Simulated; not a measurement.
GeSe: geometry relaxation (part 3 of 3)

Continued. System: GeSe (P6₃mc, 4 atoms in the cell). Method: DFT, PBE, PAW with the program's default frozen-core files, scalar-relativistic, no spin polarisation; cutoff 420 eV, 12×12×6 k-mesh, Fermi–Dirac smearing of 0.05 eV. The structure was built on a prototype by a generator; it need not be a known phase. Its volume is 0.51 times that of the source entry. It belongs to a series of runs on one base structure; here: wurtzite relaxed under pressure, PAW files.

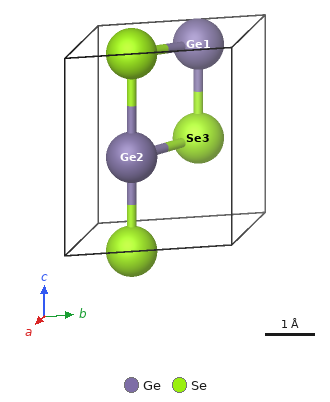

The geometry at step 7 of the log (ball-and-stick view of the cell of the calculation, seen slightly off an axis; atoms are numbered from 1 in the order of the input).

```
basis re-selected at this cell: Δ(F+E_penalty+E_count) = -2.522e-5 eV, ΔP = -0.001 GPa vs the last step (what re-selecting the basis moved, of the pressure what is left beyond the Pulay correction that the steps carried, after the strain that the cell walked since its last selection, with what the two solves' SCF thresholds leave and, on support functions, any second-order correction that the steps lacked; it is no measure of the basis error at this ecutwfc). This SCF's stress stands 3.02e-2 GPa from its target on what of the cell is left free (relax.cell.stress_tol is 9.00e-2 GPa) and its largest allowed force component is 9.19e-5 eV/Å (relax.f_tol is 5.00e-3 eV/Å): within both
SCF converged after 6 iterations
Free energy (F): -19511.460587 eV
Harris-Foulkes:  -19511.460587 eV  (|F-HF|=1.09e-11)
Internal energy: -19511.453636 eV  (E = F + TS)
E sigma→0 (E₀):  -19511.457111 eV
Entropy (-TS):   -0.006952 eV (-1.738 meV/atom)
Fermi energy:    22.073067 eV
--- Per-component energies (eV) ---
  E_band       = -444.753804
  E_kinetic    = 521.288839
  E_local      = -7614.397212  (includes V_loc(G=0)·N_el)
  E_nonlocal   = -341.510169
  E_hartree    = 3767.336309
  E_xc         = -385.403113
  E_vxc        = -359.977955  (∫ρ·V_xc dr)
  E_paw        = -7862.090239  (= ΣΔE_a)
  E_vpaw       = -184.829887  (= ΣTr[D̂ρ^β])
  E_aug_tail   = -0.000425  (compensation charges beyond the density's cutoff)
  E_ewald      = -7596.677625
  E_smearing   = -0.006952  (= −TS)
  E_closure    = 0.000000  (closes the sum)
  Σ components = -19511.460587   (vs F -19511.460587, Δ=0.00e0)
--- Forces (eV/Å), atoms counted from 1 ---
  atom   1  Ge     0.00000000     0.00000000    -0.00009197
  atom   2  Ge     0.00000000    -0.00000000    -0.00009197
  atom   3  Se     0.00000000     0.00000000     0.00009190
  atom   4  Se     0.00000000    -0.00000000     0.00009190
  max |Σ_I F_I| component: 1.43e-7 eV/Å
--- Stress (GPa, compression-positive) ---
      179.990813       0.000000       0.000000
        0.000000     179.990813      -0.000000
        0.000000      -0.000000     180.030214
  P = ⅓ Tr σ = 180.0039 GPa (1800.039 kbar)
--- Band table (eV; the first three rows and the last of 76) ---
  k-point 0: bands = ["-29.1854", "-29.1854", "-29.1846", "-29.1846", "-29.1653", "-29.1593", "-29.1470", "-29.1470", "-29.1308", "-29.1308", "-5.2533", "-4.9721", "-4.9721", "-4.9682", "-4.9682", "-4.9303", "-4.9023", "-4.9023", "-4.7875", "-4.7875", "-1.1416", "5.5740", "8.3375", "12.7718", "12.7718", "14.1033", "17.0602", "17.0602", "17.3584", "20.2420", "20.2420", "22.4633", "25.1709", "25.1709", "25.7769", "25.8220"]
  k-point 1: bands = ["-29.1855", "-29.1855", "-29.1849", "-29.1849", "-29.1644", "-29.1591", "-29.1456", "-29.1456", "-29.1317", "-29.1317", "-5.2268", "-4.9810", "-4.9810", "-4.9779", "-4.9779", "-4.9436", "-4.8835", "-4.8835", "-4.7905", "-4.7905", "-0.9322", "4.1967", "9.9207", "12.9876", "12.9876", "14.4969", "16.5838", "16.7115", "16.7115", "20.1267", "20.1267", "23.3011", "24.2079", "24.2079", "26.0528", "26.8830"]
  k-point 2: bands = ["-29.1858", "-29.1858", "-29.1855", "-29.1855", "-29.1622", "-29.1591", "-29.1421", "-29.1421", "-29.1342", "-29.1342", "-5.1564", "-4.9963", "-4.9963", "-4.9904", "-4.9904", "-4.9890", "-4.8505", "-4.8505", "-4.8010", "-4.8010", "-0.2906", "2.3309", "12.1037", "13.6151", "13.6151", "15.1688", "15.7409", "15.7409", "15.9761", "20.3933", "20.3933", "22.4209", "22.6294", "22.6294", "25.3743", "28.1446"]
  k-point 75: bands = ["-29.1857", "-29.1857", "-29.1853", "-29.1853", "-29.1594", "-29.1594", "-29.1391", "-29.1391", "-29.1381", "-29.1381", "-5.0253", "-5.0253", "-5.0175", "-5.0175", "-4.9211", "-4.9211", "-4.8609", "-4.8609", "-4.8503", "-4.8503", "3.2796", "3.2796", "6.5273", "6.5273", "10.9143", "10.9143", "18.5973", "18.5973", "22.0867", "22.0867", "24.5465", "24.5465", "25.2755", "25.2755", "25.3456", "25.3456"]
--- Relaxed structure (11 steps of the walk, 10 accepted, 2 SCFs on fresh bases) ---
  F+E_penalty+E_count = -19511.46058711 eV   max|allowed force component| = 9.193e-5 eV/Å   (the final SCF, on the basis selected at the relaxed cell)
  cell:  # Å, volume = 48.8725 Å³
    - [3.608553174731818, -8.665602532528656e-33, -1.373486496294456e-33]
    - [-1.804276587365909, 3.125098720224741, -1.0974680481715926e-33]
    - [5.223826974278952e-33, 5.223826974278951e-33, 4.333786146601658]
  atoms:
    - { symbol: Ge, position: [0.33333333333333326, 0.6666666666666665, -0.06199958395326004] }
    - { symbol: Ge, position: [0.6666666666666665, 0.33333333333333326, 0.4380004160467399] }
    - { symbol: Se, position: [0.33333333333333326, 0.6666666666666665, 0.43799958395325994] }
    - { symbol: Se, position: [0.6666666666666665, 0.33333333333333326, 0.9379995839532596] }
```

File rho_z.tsv
```
# z_ang	rho[e/angstrom^3]
# format = dft-planar-average/11
# lattice	3.608553175	-0.000000000	-0.000000000
# lattice	-1.804276587	3.125098720	-0.000000000
# lattice	0.000000000	0.000000000	4.333786147
# sites	4
# site	32	0.000000000	2.083399147	-0.268692938
# site	32	1.804276587	1.041699573	1.898200135
# site	34	-0.000000000	2.083399147	1.898196529
# site	34	1.804276587	1.041699573	4.065089602
0.000000	1.976801e0
0.144460	1.115139e0
0.288919	6.606714e-1
0.433379	4.575387e-1
0.577838	3.670433e-1
0.722298	3.284250e-1
0.866757	3.237272e-1
1.011217	3.524391e-1
1.155676	4.244645e-1
1.300136	5.862857e-1
1.444595	9.512184e-1
1.589055	1.694939e0
1.733514	2.749010e0
1.877974	3.411763e0
2.022434	3.015810e0
2.166893	1.976801e0
2.311353	1.115139e0
2.455812	6.606714e-1
2.600272	4.575387e-1
2.744731	3.670433e-1
2.889191	3.284250e-1
3.033650	3.237272e-1
3.178110	3.524391e-1
3.322569	4.244645e-1
3.467029	5.862857e-1
3.611488	9.512184e-1
3.755948	1.694939e0
3.900408	2.749010e0
4.044867	3.411763e0
4.189327	3.015810e0
```

Trajectory as extended XYZ (Å, eV, eV/Å), 13 frames, from step=1 to step=13
```
4
Lattice="3.2051 0.0000 0.0000 -1.6026 2.7757 0.0000 0.0000 0.0000 5.2244" Properties=species:S:1:pos:R:3:forces:R:3 step=1 energy=-19503.18314 pressure_GPa=240.60
Ge    0.0000    1.8505    0.0000    0.0000   0.0000   0.2679
Ge    1.6026    0.9252    2.6122    0.0000   0.0000   0.2679
Se    0.0000    1.8505    1.9644    0.0000   0.0000  -0.2679
Se    1.6026    0.9252    4.5766    0.0000   0.0000  -0.2679
4
Lattice="3.3646 0.0000 0.0000 -1.6823 2.9138 0.0000 0.0000 0.0000 5.3984" Properties=species:S:1:pos:R:3:forces:R:3 step=2 energy=-19510.99337 pressure_GPa=153.96
Ge    0.0000    1.9425   -0.0042    0.0000   0.0000  -0.4189
Ge    1.6823    0.9713    2.6950    0.0000   0.0000  -0.4189
Se    0.0000    1.9425    2.0341    0.0000   0.0000   0.4189
Se    1.6823    0.9713    4.7333    0.0000   0.0000   0.4189
4
Lattice="3.3813 0.0000 0.0000 -1.6906 2.9283 0.0000 0.0000 0.0000 5.1412" Properties=species:S:1:pos:R:3:forces:R:3 step=3 energy=-19509.27566 pressure_GPa=174.88
Ge    0.0000    1.9522   -0.0382    0.0000   0.0000  -1.9889
Ge    1.6906    0.9761    2.5323    0.0000   0.0000  -1.9889
Se    0.0000    1.9522    1.9713    0.0000   0.0000   1.9891
Se    1.6906    0.9761    4.5419    0.0000   0.0000   1.9891
4
Lattice="3.4539 0.0000 0.0000 -1.7269 2.9911 0.0000 0.0000 0.0000 4.8860" Properties=species:S:1:pos:R:3:forces:R:3 step=4 energy=-19509.83186 pressure_GPa=174.99
Ge    0.0000    1.9941   -0.0898    0.0000   0.0000  -3.3456
Ge    1.7269    0.9970    2.3532    0.0000   0.0000  -3.3456
Se    0.0000    1.9941    1.9270    0.0000   0.0000   3.3457
Se    1.7269    0.9970    4.3700    0.0000   0.0000   3.3457
4
Lattice="3.5146 0.0000 0.0000 -1.7573 3.0437 0.0000 0.0000 0.0000 4.6325" Properties=species:S:1:pos:R:3:forces:R:3 step=5 energy=-19510.32648 pressure_GPa=179.57
Ge    0.0000    2.0291   -0.1448    0.0000   0.0000  -3.9143
Ge    1.7573    1.0146    2.1715    0.0000   0.0000  -3.9143
Se    0.0000    2.0291    1.8866    0.0000   0.0000   3.9144
Se    1.7573    1.0146    4.2029    0.0000   0.0000   3.9144
4
Lattice="3.5755 0.0000 0.0000 -1.7877 3.0965 0.0000 0.0000 0.0000 4.3772" Properties=species:S:1:pos:R:3:forces:R:3 step=6 energy=-19510.55449 pressure_GPa=187.35
Ge    0.0000    2.0643   -0.2075    0.0000   0.0000  -3.0243
Ge    1.7877    1.0322    1.9811    0.0000   0.0000  -3.0243
Se    0.0000    2.0643    1.8533    0.0000   0.0000   3.0243
Se    1.7877    1.0322    4.0419    0.0000   0.0000   3.0243
4
Lattice="3.6616 0.0000 0.0000 -1.8308 3.1711 0.0000 0.0000 0.0000 4.1689" Properties=species:S:1:pos:R:3:forces:R:3 step=7 energy=-19510.04900 pressure_GPa=193.61 accepted=F
Ge    0.0000    2.1140   -0.3101    0.0000   0.0000   4.4821
Ge    1.8308    1.0570    1.7743    0.0000   0.0000   4.4821
Se    0.0000    2.1140    1.8776    0.0000   0.0000  -4.4821
Se    1.8308    1.0570    3.9621    0.0000   0.0000  -4.4821
4
Lattice="3.6106 0.0000 0.0000 -1.8053 3.1269 0.0000 0.0000 0.0000 4.3285" Properties=species:S:1:pos:R:3:forces:R:3 step=8 energy=-19511.43527 pressure_GPa=179.54
Ge    0.0000    2.0846   -0.2682    0.0000   0.0000  -0.0104
Ge    1.8053    1.0423    1.8961    0.0000   0.0000  -0.0104
Se    0.0000    2.0846    1.8957    0.0000   0.0000   0.0104
Se    1.8053    1.0423    4.0599    0.0000   0.0000   0.0104
4
Lattice="3.6061 0.0000 0.0000 -1.8030 3.1229 0.0000 0.0000 0.0000 4.3372" Properties=species:S:1:pos:R:3:forces:R:3 step=9 energy=-19511.40681 pressure_GPa=179.76
Ge    0.0000    2.0820   -0.2689    0.0000   0.0000  -0.0005
Ge    1.8030    1.0410    1.8997    0.0000   0.0000  -0.0005
Se    0.0000    2.0820    1.8997    0.0000   0.0000   0.0005
Se    1.8030    1.0410    4.0683    0.0000   0.0000   0.0005
4
Lattice="3.6066 0.0000 0.0000 -1.8033 3.1234 0.0000 0.0000 0.0000 4.3347" Properties=species:S:1:pos:R:3:forces:R:3 step=10 energy=-19511.39097 pressure_GPa=179.98
Ge    0.0000    2.0823   -0.2687    0.0000   0.0000  -0.0002
Ge    1.8033    1.0411    1.8986    0.0000   0.0000  -0.0002
Se    0.0000    2.0823    1.8986    0.0000   0.0000   0.0002
Se    1.8033    1.0411    4.0659    0.0000   0.0000   0.0002
4
Lattice="3.6066 0.0000 0.0000 -1.8033 3.1234 0.0000 0.0000 0.0000 4.3347" Properties=species:S:1:pos:R:3:forces:R:3 step=11 energy=-19511.41186 pressure_GPa=180.55
Ge    0.0000    2.0823   -0.2687    0.0000   0.0000  -0.0002
Ge    1.8033    1.0411    1.8986    0.0000   0.0000  -0.0002
Se    0.0000    2.0823    1.8986    0.0000   0.0000   0.0002
Se    1.8033    1.0411    4.0659    0.0000   0.0000   0.0002
4
Lattice="3.6086 0.0000 0.0000 -1.8043 3.1251 0.0000 0.0000 0.0000 4.3338" Properties=species:S:1:pos:R:3:forces:R:3 step=12 energy=-19511.46056 pressure_GPa=180.01
Ge    0.0000    2.0834   -0.2687    0.0000   0.0000  -0.0001
Ge    1.8043    1.0417    1.8982    0.0000   0.0000  -0.0001
Se    0.0000    2.0834    1.8982    0.0000   0.0000   0.0001
Se    1.8043    1.0417    4.0651    0.0000   0.0000   0.0001
4
Lattice="3.6086 0.0000 0.0000 -1.8043 3.1251 0.0000 0.0000 0.0000 4.3338" Properties=species:S:1:pos:R:3:forces:R:3 step=13 energy=-19511.46059 pressure_GPa=180.00
Ge    0.0000    2.0834   -0.2687    0.0000   0.0000  -0.0001
Ge    1.8043    1.0417    1.8982    0.0000   0.0000  -0.0001
Se    0.0000    2.0834    1.8982    0.0000   0.0000   0.0001
Se    1.8043    1.0417    4.0651    0.0000   0.0000   0.0001
```

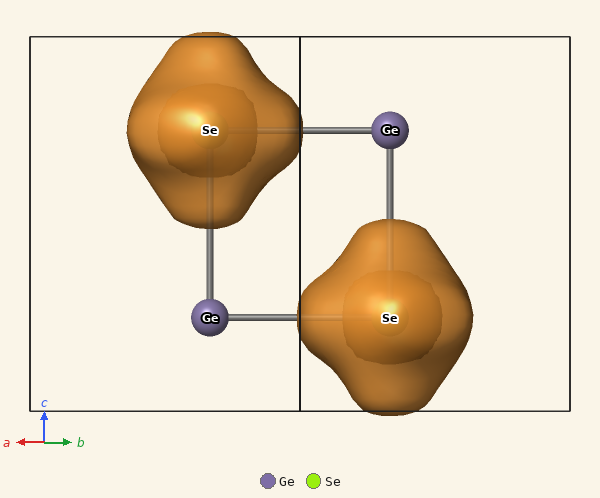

Isosurface of the electron localisation function at 0.65 (orange), seen along [110]. Core shells and regions of very low density are left out. Sticks mark near contacts. The outline is the cell set on symmetry axes. Along the contacts the grid gives the following. Ge–Se (2.08 Å): the ELF is about 0.70 at the midpoint. Ge–Se (2.17 Å): the ELF peaks at about 0.80 between the atoms (localised, shared-pair bonding). The fields are those of the smooth PAW valence density.

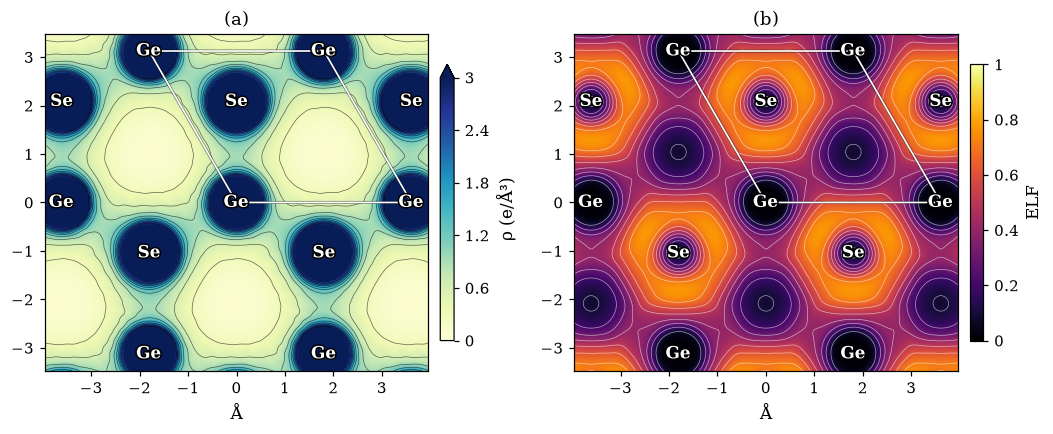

(a) valence charge density (pseudo); (b) electron localisation function on the (001) plane of the conventional cell. The section cuts through Ge and Se sites. Ge–Se (2.08 Å): ρ is about 0.96 e/Å³ halfway; the ELF is about 0.70 at the midpoint. Away from the nuclei the density in this plane falls to 0.09 e/Å³ at its lowest.

The run was set up as follows.

Input
```yaml
crystal:
  lattice:
    - [3.2051382432, 0.0, 0.0]
    - [-1.6025691216, 2.7757311413, 0.0]
    - [0.0, 0.0, 5.2243753365]
  atoms:
    - { symbol: Ge, position: [0.3333333333, 0.6666666667, 0.0] }
    - { symbol: Ge, position: [0.6666666667, 0.3333333333, 0.5] }
    - { symbol: Se, position: [0.3333333333, 0.6666666667, 0.376] }
    - { symbol: Se, position: [0.6666666667, 0.3333333333, 0.876] }
kpoints:
  mp_grid: { grid: [12, 12, 6] }
scf:
  occupations: { method: fermi_dirac, width: 0.05 }
hamiltonian:
  xc: pbe
  pseudopotentials: { kind: paw }
output:
  forces: true
  stress: true
  eigenvalues: true
  write_density: true
  write_potential: true
  elf: true
  volumetric_format: npy
relax:
  f_tol: 0.005
  max_steps: 40
  cell: { p_target: 180.0, stress_tol: 0.09 }
```

Launched with:
```bash
dft run input.yaml --threads 1 --pin off --max-ram 3584MiB --backend cpu --events-out ev --progress --plain --runs-dir out
```

Summary

- outcome: converged
- space group (tolerance 0.01 Å): P6₃mc (186) → P6₃/mmc (194)
- electrons treated: 60
- free energy: −19511.4606 eV
- Fermi energy: 22.073 eV
- pressure: 180.00 GPa
- final volume: 48.87 Å³
- largest force (length of the vector) at the end: under 0.001 eV/Å
- final cell: a = 3.609 Å, b = 3.609 Å, c = 4.334 Å, α = 90.00°, β = 90.00°, γ = 120.00°
- hardware: 1 thread of Arm Neoverse V2, 112 GiB of memory available, shared host
- wall time: 3.2 min
- peak memory: 0.38 GiB

The cell was relaxed to the target pressure of the input; what is minimised is then the enthalpy E + pV.
